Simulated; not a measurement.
## Geometry relaxation of Si (part 2 of 2)

Si (Cmme, 8 atoms in the cell); DFT, PBE, plane waves, PAW; cutoff 420 eV, 8×8×6 k-mesh, Gaussian smearing of 0.1 eV. The structure was made by a generator, so it may or may not be a known phase. The run did not end well.

Geometry of the input (Å; fractional positions):
```
3.0277  -4.0588  0.0000
3.0277  4.0588  0.0000
0.0000  0.0000  6.7792
Si 0.7500  0.7500  0.8304
Si 0.7500  0.7500  0.1696
Si 0.2500  0.2500  0.8304
Si 0.2500  0.2500  0.1696
Si 0.9426  0.4426  0.3343
Si 0.0574  0.5574  0.6657
Si 0.5574  0.0574  0.3343
Si 0.4426  0.9426  0.6657
```

### Log, continued
```
SCF iter   1: F=—  HF=-5085.638150 eV  |F-HF|=—  |Δ(HF+E_count)|=         —  Δρ=5.17e-3  dr2=4.26e-2  ethr=7.20e-5  ⟨swp⟩=14.7  Hψ=34563  notcnv=31
eigensolver tolerance schedule calibrated: the retry pair's looser diagonalisation under-reported the residual by θ = 0.46 (0.15/decade); ethr = c·dr2/N_el runs at the constant in force after the calibration composes with the one it found (an armed cap, an earlier calibration), c = 4.7e-2
preconditioner: auto → Resta (q_TF=auto, 2.059 Å⁻¹)  ε∞=5.3  [insulator: Δε(μ)=0.665 eV  Ē_g=7.659 eV  σ=0.100 eV  W_gap=1.00  n_scr=24 (ndim 8)  ℏωp=16.0 eV  f_vac=0.000  D(μ)=0.00/eV (n_scr^D=0)  ε∞_Penn≈5.3]
SCF iter   2: F=—  HF=-5085.634737 eV  |F-HF|=—  |Δ(HF+E_count)|=   3.41e-3  Δρ=2.97e-3  dr2=1.29e-2  ethr=6.25e-5  ⟨swp⟩=2.0  Hψ=7849  notcnv=0  defer=4
iter 3 solved again at ethr=3.51e-7 eV; its pass at ethr=1.90e-5 eV (dr2=2.39e-4 eV) is discarded
SCF iter   3: F=—  HF=-5085.634908 eV  |F-HF|=—  |Δ(HF+E_count)|=   1.71e-4  Δρ=3.22e-4  dr2=2.79e-4  ethr=3.51e-7  ⟨swp⟩=3.9  Hψ=21217  notcnv=0
SCF iter   4: F=—  HF=-5085.634970 eV  |F-HF|=—  |Δ(HF+E_count)|=   6.26e-5  Δρ=8.13e-5  dr2=2.42e-5  ethr=3.51e-7  ⟨swp⟩=3.8  Hψ=10795  notcnv=0
SCF iter   5: F=—  HF=-5085.634972 eV  |F-HF|=—  |Δ(HF+E_count)|=   1.73e-6  Δρ=2.06e-5  dr2=1.11e-6  ethr=3.56e-8  ⟨swp⟩=3.0  Hψ=10028  notcnv=0
SCF iter   6: F=-5085.634974 eV  HF=-5085.634974 eV  |F-HF|=8.34e-8  |Δ(HF+E_count)|=   1.74e-6  Δρ=5.11e-6  dr2=1.10e-7  ethr=1.63e-9  ⟨swp⟩=4.0  Hψ=11687  notcnv=0
SCF 6 converged in 6 iterations: F = -5085.634974 eV  dr2 = 1.10e-7
  Residual-converged pass: ⟨swp⟩=3.1  Hψ=10511  notcnv=0  max |occ|·‖R‖ = 1.9e-5 eV (tolerance 1.9e-5 eV)  dr2=1.21e-7  dr2_onsite=7.21e-10  max |Δocc| = 1.9e-9
  greatest PAW one-centre occupation: 0.636 electrons in one spin orbital (limit 2), on the Si atom at site 6 (counted from 0), in its partial waves of l = 0
relax step   6: F+E_penalty+E_count = -5085.63497405 eV  Δ(F+E_penalty+E_count) = -1.142e-1 eV  max|allowed force component| = 1.772e-1 eV/Å  Δτ_max = 0.0571 Å  P = -0.087 GPa  Ω = 173.355 Å³  energy of the carried Pulay correction = -8.229e-4 eV  (6 SCF iters, dr2 threshold 8.00e-7 eV, accepted)
Crystal: 8 atoms, lattice volume = 172.884 Å³
Basis set: ecut = 420 eV, 3353 PW (Γ), exchange–correlation on 72×72×96 points (8 copies of the dense FFT grid, shifted against one another)
iter 1 solved again at ethr=4.95e-6 eV; its pass at ethr=1.00e-1 eV (dr2=1.58e-3 eV) is discarded
SCF iter   1: F=—  HF=-5085.648118 eV  |F-HF|=—  |Δ(HF+E_count)|=         —  Δρ=1.22e-3  dr2=2.46e-3  ethr=4.95e-6  ⟨swp⟩=14.2  Hψ=33878  notcnv=33
preconditioner: auto → Resta (q_TF=auto, 2.060 Å⁻¹)  ε∞=5.3  [insulator: Δε(μ)=0.661 eV  Ē_g=7.664 eV  σ=0.100 eV  W_gap=1.00  n_scr=24 (ndim 8)  ℏωp=16.0 eV  f_vac=0.000  D(μ)=0.00/eV (n_scr^D=0)  ε∞_Penn≈5.3]
SCF iter   2: F=—  HF=-5085.647901 eV  |F-HF|=—  |Δ(HF+E_count)|=   2.17e-4  Δρ=6.92e-4  dr2=6.86e-4  ethr=4.95e-6  ⟨swp⟩=2.0  Hψ=7840  notcnv=0
iter 3 solved again at ethr=3.27e-8 eV; its pass at ethr=2.14e-6 eV (dr2=1.05e-5 eV) is discarded
SCF iter   3: F=—  HF=-5085.647913 eV  |F-HF|=—  |Δ(HF+E_count)|=   1.25e-5  Δρ=8.57e-5  dr2=2.00e-5  ethr=3.27e-8  ⟨swp⟩=4.3  Hψ=21645  notcnv=0
eigensolver tolerance schedule calibrated: the retry pair's looser diagonalisation under-reported the residual by θ = 0.48 (0.26/decade); ethr = c·dr2/N_el runs at the constant in force after the calibration composes with the one it found (an armed cap, an earlier calibration), c = 1.4e-2
SCF iter   4: F=—  HF=-5085.647915 eV  |F-HF|=—  |Δ(HF+E_count)|=   1.26e-6  Δρ=2.56e-5  dr2=2.81e-6  ethr=9.06e-9  ⟨swp⟩=4.0  Hψ=12849  notcnv=0
SCF iter   5: F=-5085.647915 eV  HF=-5085.647914 eV  |F-HF|=8.17e-8  |Δ(HF+E_count)|=   3.10e-7  Δρ=5.32e-6  dr2=7.27e-8  ethr=1.27e-9  ⟨swp⟩=4.0  Hψ=12268  notcnv=0
SCF 7 converged in 5 iterations: F = -5085.647915 eV  dr2 = 7.27e-8
  Residual-converged pass: ⟨swp⟩=3.0  Hψ=9647  notcnv=0  max |occ|·‖R‖ = 1.8e-5 eV (tolerance 1.9e-5 eV)  dr2=7.31e-8  dr2_onsite=2.95e-10  max |Δocc| = 7.0e-11
  greatest PAW one-centre occupation: 0.636 electrons in one spin orbital (limit 2), on the Si atom at site 7 (counted from 0), in its partial waves of l = 0
relax step   7: F+E_penalty+E_count = -5085.64791451 eV  Δ(F+E_penalty+E_count) = -1.294e-2 eV  max|allowed force component| = 1.513e-2 eV/Å  Δτ_max = 0.0175 Å  P = +0.012 GPa  Ω = 172.884 Å³  energy of the carried Pulay correction = -7.664e-4 eV  (5 SCF iters, dr2 threshold 8.00e-7 eV, accepted)
Crystal: 8 atoms, lattice volume = 172.901 Å³
iter 1 solved again at ethr=1.67e-7 eV; its pass at ethr=1.00e-1 eV (dr2=5.35e-5 eV) is discarded
SCF iter   1: F=—  HF=-5085.648037 eV  |F-HF|=—  |Δ(HF+E_count)|=         —  Δρ=1.67e-4  dr2=4.04e-5  ethr=1.67e-7  ⟨swp⟩=13.8  Hψ=30762  notcnv=7
```

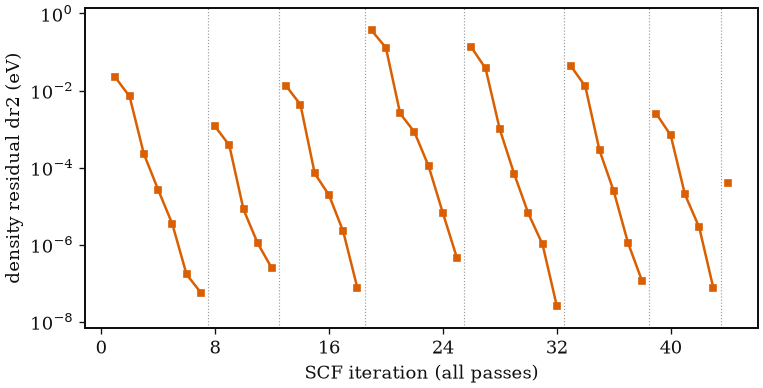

*Convergence of the self-consistent field: density residual dr2 against the SCF iteration. Dotted lines part the SCF passes that the log prints in full.*

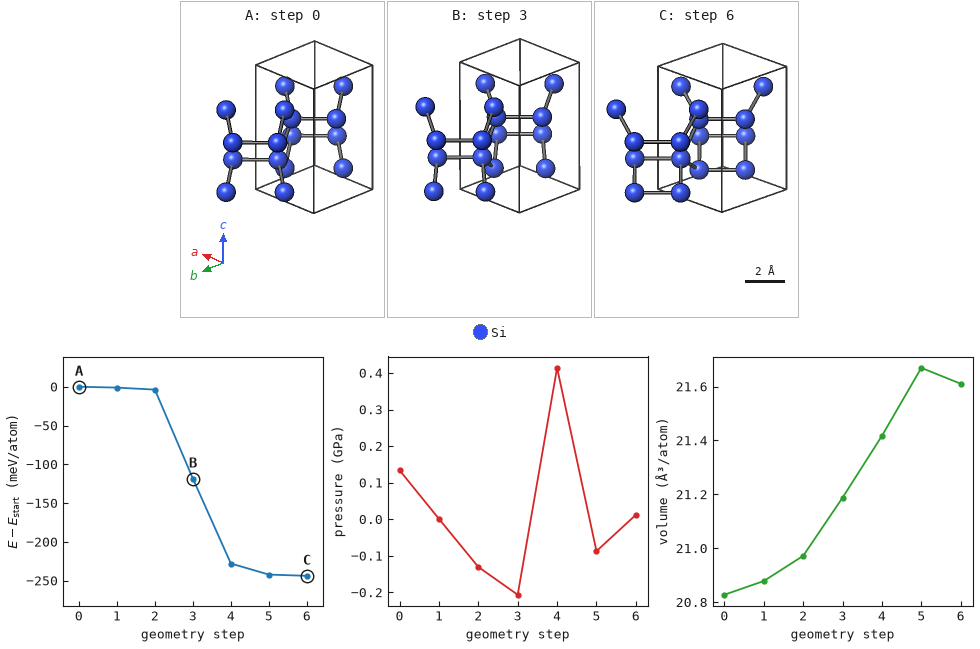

*Frames of the relaxation (ball-and-stick view of the cell of the calculation, repeated 1 × 2 × 1, seen at an oblique angle) above the curves, on which the letters mark them (the first geometry is step 0 here and step 1 in the log).*

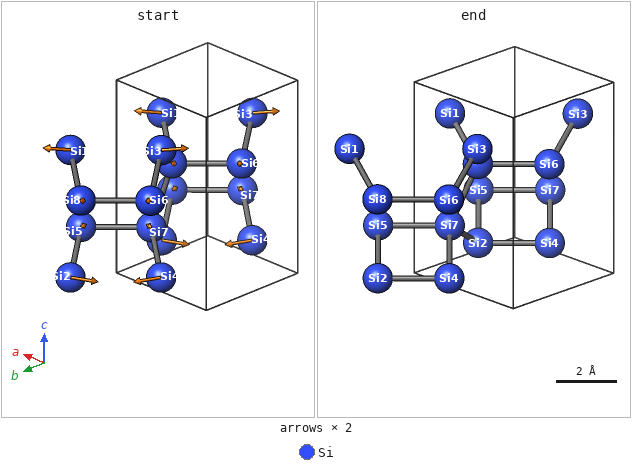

*Before (left) and after (right) the relaxation, at one scale (ball-and-stick view of the cell of the calculation, repeated 1 × 2 × 1, seen at an oblique angle). The orange arrows give the displacements (without the part carried along by the change of the cell), magnified 2 times.*

The run was cut off at its time limit before the relaxation converged, so the last structure is only a point on the way. The largest moves relative to the cell, 0.48 Å, are those of Si1 and Si2. The volume changes by +3.8 %, with a 5.064 → 5.104 Å (+0.8 %), b 5.064 → 5.107 Å (+0.8 %), c 6.779 → 6.707 Å (−1.1 %), γ 106.6° → 98.5°. Among the contacts that change: Si2–Si4 3.028 → 2.390 Å, Si1–Si3 3.023 → 2.390 Å, Si6–Si8 2.326 → 2.390 Å, Si1–Si6 2.325 → 2.386 Å. Among the angles that change: Si4–Si5–Si7 98.2° → 113.6°, Si1–Si8–Si6 98.8° → 113.7°, Si4–Si3–Si6 118.6° → 107.7°. The space group (tolerance 0.01 Å) goes from P1 (No. 1) to Cmce (No. 64). After 6 geometry steps the energy has fallen by 244 meV per atom. The largest force component goes from 0.26 to 0.015 eV/Å. Pressure: 0.13 GPa at the start and 0.01 GPa at the end. (Atoms are counted from 1 in the order of the input.)

```
preconditioner: auto → Resta (q_TF=auto, 2.060 Å⁻¹)  ε∞=5.3  [insulator: Δε(μ)=0.649 eV  Ē_g=7.664 eV  σ=0.100 eV  W_gap=1.00  n_scr=24 (ndim 8)  ℏωp=16.0 eV  f_vac=0.000  D(μ)=0.00/eV (n_scr^D=0)  ε∞_Penn≈5.3]
Step cancelled. What follows is not a result of the run: it is the report of the last solve that finished, which converged after 5 SCF iterations.
Free energy (F): -5085.647915 eV
Harris-Foulkes:  -5085.647914 eV  (|F-HF|=8.17e-8)
Internal energy: -5085.647915 eV  (E = F + TS)
E sigma→0 (E₀):  -5085.647915 eV
Fermi energy:    5.911340 eV
--- Per-component energies (eV) ---
  E_band       = 15.950769
  E_kinetic    = 319.874013
  E_local      = -280.541847  (includes V_loc(G=0)·N_el)
  E_nonlocal   = 207.070971
  E_hartree    = 80.437077
  E_xc         = -439.991597
  E_vxc        = -371.857338  (∫ρ·V_xc dr)
  E_paw        = -4101.883687  (= ΣΔE_a)
  E_vpaw       = -19.468906  (= ΣTr[D̂ρ^β])
  E_aug_tail   = 0.000069  (compensation charges beyond the density's cutoff)
  E_ewald      = -870.612913
  E_smearing   = -0.000000  (= −TS)
  E_closure    = 0.000000  (closes the sum)
  Σ components = -5085.647915   (vs F -5085.647915, Δ=0.00e0)
--- Forces (eV/Å), atoms counted from 1 ---
  atom   1  Si    -0.00384503    -0.01067806    -0.00556901
  atom   2  Si     0.00005308    -0.00745089     0.00904879
  atom   3  Si    -0.01161509    -0.01442894    -0.01087283
  atom   4  Si     0.00121132    -0.01331885     0.01062188
  atom   5  Si     0.00345802     0.01513472    -0.01173268
  atom   6  Si     0.00405468     0.00912636     0.01015034
  atom   7  Si     0.00409898     0.00869234    -0.01436093
  atom   8  Si     0.00259332     0.01292442     0.01271447
  max |Σ_I F_I| component: 9.28e-6 eV/Å
--- Stress (GPa, compression-positive) ---
       -0.038660      -0.019074      -0.012244
       -0.019074       0.000313      -0.022310
       -0.012244      -0.022310       0.016808
  P = ⅓ Tr σ = -0.0072 GPa (-0.072 kbar)
--- Band table (eV; the first three rows and the last of 196) ---
  k-point 0: bands = ["-6.2767", "-4.3633", "-2.4886", "-2.3517", "-1.8572", "0.0177", "0.2105", "0.7370", "1.5384", "1.7226", "2.6102", "2.7276", "3.1457", "3.7530", "4.2609", "4.6752", "6.2402", "6.4783", "7.1793", "7.6056", "7.9520", "7.9869", "9.3995", "9.4139"]
  k-point 1: bands = ["-6.2018", "-4.6404", "-2.3000", "-2.1304", "-1.8516", "-0.0329", "0.0678", "0.5374", "1.6002", "1.7456", "2.4964", "3.0336", "3.4326", "3.4804", "4.2510", "4.4079", "6.4759", "6.5051", "7.4766", "7.6907", "7.9387", "8.3635", "8.9021", "9.1248"]
  k-point 2: bands = ["-5.9797", "-5.1483", "-2.1604", "-1.8738", "-1.4127", "-0.2408", "-0.1297", "0.1649", "1.7961", "1.8250", "2.2478", "2.8080", "3.6893", "3.9789", "4.1860", "4.1982", "6.5663", "6.7932", "7.8121", "7.9070", "8.0754", "8.1301", "8.2862", "8.8498"]
  k-point 195: bands = ["-4.2795", "-4.2771", "-3.3846", "-3.3832", "-2.9214", "-2.9210", "0.8331", "0.8335", "2.3936", "2.3945", "2.7400", "2.7436", "4.3982", "4.3993", "4.7712", "4.7722", "6.4289", "6.4334", "8.6620", "8.6633", "9.2717", "9.2721", "9.5118", "9.5140"]
End of that report.
Error: SIGTERM received: cancelled by the caller after 1 completed SCF iterations
```

### Trajectory as extended XYZ (Å, eV, eV/Å), 7 frames, from step=1 to step=7
```
8
Lattice="3.0277 -4.0588 0.0000 3.0277 4.0588 0.0000 0.0000 0.0000 6.7792" Properties=species:S:1:pos:R:3:forces:R:3 step=1 energy=-5083.69740 pressure_GPa=0.13
Si    4.5425   -0.0097    5.6272   -0.0263   0.2561   0.0416
Si    4.5435    0.0088    1.1543   -0.0270  -0.1480  -0.0595
Si    1.5095    0.0083    5.6328   -0.0116   0.0049  -0.0336
Si    1.5151    0.0066    1.1575    0.0111  -0.0138  -0.0321
Si    4.2001   -2.0256    2.2736   -0.0667   0.0631   0.0355
Si    1.8606    2.0393    4.5112   -0.1097  -0.1613  -0.0771
Si    1.8528   -2.0289    2.2615    0.0529   0.0909   0.2097
Si    4.1867    2.0362    4.5128    0.1772  -0.0919  -0.0845
8
Lattice="3.0345 -4.0426 0.0030 3.0345 4.0427 -0.0006 0.0027 -0.0030 6.8079" Properties=species:S:1:pos:R:3:forces:R:3 step=2 energy=-5083.70624 pressure_GPa=0.00
Si    4.5567   -0.0003    5.6580    0.0307   0.0754   0.0056
Si    4.5526    0.0034    1.1575   -0.0305  -0.0336  -0.0116
Si    1.5129    0.0031    5.6575   -0.0434   0.0096  -0.0164
Si    1.5201    0.0051    1.1562    0.0250  -0.0016   0.0005
Si    4.2052   -2.0180    2.2927   -0.0243   0.0111   0.0105
Si    1.8645    2.0254    4.5256   -0.0248  -0.0565  -0.0341
Si    1.8623   -2.0190    2.2840    0.0206   0.0218   0.0775
Si    4.2012    2.0232    4.5239    0.0467  -0.0263  -0.0321
8
Lattice="3.0522 -4.0021 -0.0001 3.0517 4.0018 0.0037 0.0041 0.0032 6.8683" Properties=species:S:1:pos:R:3:forces:R:3 step=3 energy=-5083.72698 pressure_GPa=-0.13
Si    4.6127    0.0145    5.7163    0.3979  -0.0444  -0.0274
Si    4.5633    0.0059    1.1576   -0.2492   0.0916   0.0593
Si    1.4910    0.0101    5.7153   -0.3840   0.0508  -0.0079
Si    1.5426    0.0038    1.1578    0.2529   0.0522   0.0398
Si    4.2210   -1.9968    2.3195    0.0338  -0.0761  -0.0306
Si    1.8791    2.0016    4.5491    0.0672   0.0132   0.0533
Si    1.8840   -1.9975    2.3301   -0.0216  -0.0737  -0.1357
Si    4.2273    2.0041    4.5563   -0.0969  -0.0137   0.0492
8
Lattice="3.1002 -3.9522 0.0075 3.0958 3.9489 0.0009 0.0094 -0.0055 6.9248" Properties=species:S:1:pos:R:3:forces:R:3 step=4 energy=-5084.64484 pressure_GPa=-0.21
Si    4.8842    0.0534    5.7836    1.5586  -0.3121   0.0377
Si    4.4361    0.0074    1.1604   -1.4884   0.5384   0.0143
Si    1.3183    0.0158    5.7649   -1.4743   0.2216   0.1702
Si    1.7585    0.0181    1.1474    1.5092   0.2547  -0.0003
Si    4.2649   -1.9957    2.3655    0.0744  -0.3709  -0.1136
Si    1.9180    1.9425    4.5740    0.3714   0.0774   0.1610
Si    1.9365   -1.9870    2.3806   -0.0260  -0.3887  -0.4940
Si    4.2941    1.9445    4.5702   -0.5249  -0.0206   0.2246
8
Lattice="3.2121 -3.9052 0.0088 3.2082 3.9023 -0.0001 0.0097 -0.0075 6.8362" Properties=species:S:1:pos:R:3:forces:R:3 step=5 energy=-5085.52077 pressure_GPa=0.41
Si    5.2339    0.0707    5.7301    0.1745  -0.2353   0.1537
Si    4.3931    0.0357    1.1287    0.0872   0.4470  -0.1146
Si    1.1970    0.0365    5.7113   -0.1043   0.2008   0.2710
Si    2.0229    0.0446    1.1148   -0.0629   0.2326  -0.1104
Si    4.3824   -1.9982    2.3330    0.2743  -0.3192  -0.0938
Si    2.0291    1.8956    4.5171    0.1191   0.0612   0.1188
Si    2.0436   -1.9902    2.3444   -0.2368  -0.3412  -0.3929
Si    4.4060    1.8974    4.5140   -0.2510  -0.0458   0.1682
8
Lattice="3.3642 -3.8748 -0.0113 3.3585 3.8705 0.0079 -0.0038 0.0160 6.6586" Properties=species:S:1:pos:R:3:forces:R:3 step=6 energy=-5085.63497 pressure_GPa=-0.09
Si    5.5213    0.0853    5.5810   -0.0824  -0.0645   0.0694
Si    4.5516    0.0721    1.0788    0.1488   0.0950  -0.0853
Si    1.1893    0.0798    5.5806    0.1053   0.0403   0.1028
Si    2.1650    0.0737    1.0803   -0.1348   0.0355  -0.1011
Si    4.5507   -1.9984    2.2454    0.1772  -0.0609   0.0724
Si    2.1621    1.8816    4.4056   -0.0992   0.0320  -0.0123
Si    2.1719   -1.9959    2.2580   -0.1766  -0.0683  -0.0500
Si    4.5511    1.8822    4.4048    0.0617  -0.0092   0.0040
8
Lattice="3.3320 -3.8659 -0.0004 3.3344 3.8677 0.0012 0.0010 0.0013 6.7067" Properties=species:S:1:pos:R:3:forces:R:3 step=7 energy=-5085.64791 pressure_GPa=0.01
Si    5.4724    0.0738    5.6289   -0.0038  -0.0107  -0.0056
Si    4.5271    0.0712    1.0824    0.0001  -0.0075   0.0090
Si    1.1964    0.0725    5.6284   -0.0116  -0.0144  -0.0109
Si    2.1371    0.0714    1.0821    0.0012  -0.0133   0.0106
Si    4.5249   -1.9952    2.2756    0.0035   0.0151  -0.0117
Si    2.1374    1.8737    4.4355    0.0041   0.0091   0.0101
Si    2.1350   -1.9953    2.2749    0.0041   0.0087  -0.0144
Si    4.5272    1.8735    4.4360    0.0026   0.0129   0.0127
```

### Outcome

| quantity | value |
| --- | --- |
| outcome | stopped at the time limit |
| space group (tolerance 0.01 Å) | Cmme (67) → Cmce (64) |
| final cell | a = 5.104 Å, b = 5.107 Å, c = 6.707 Å, α = 89.97°, β = 90.01°, γ = 98.48° |
| hardware | 1 thread of AMD EPYC (Zen 5), 16 GiB of memory available, shared host |
| wall time | 3.8 min |
| peak memory | 0.7 GiB |

### Diagnosis

Settings noted for this run: scf.eigensolver.kind set to davidson; crystal.symmetry set to {"detect": false}. The run was cut off by its time limit, so the output is incomplete.
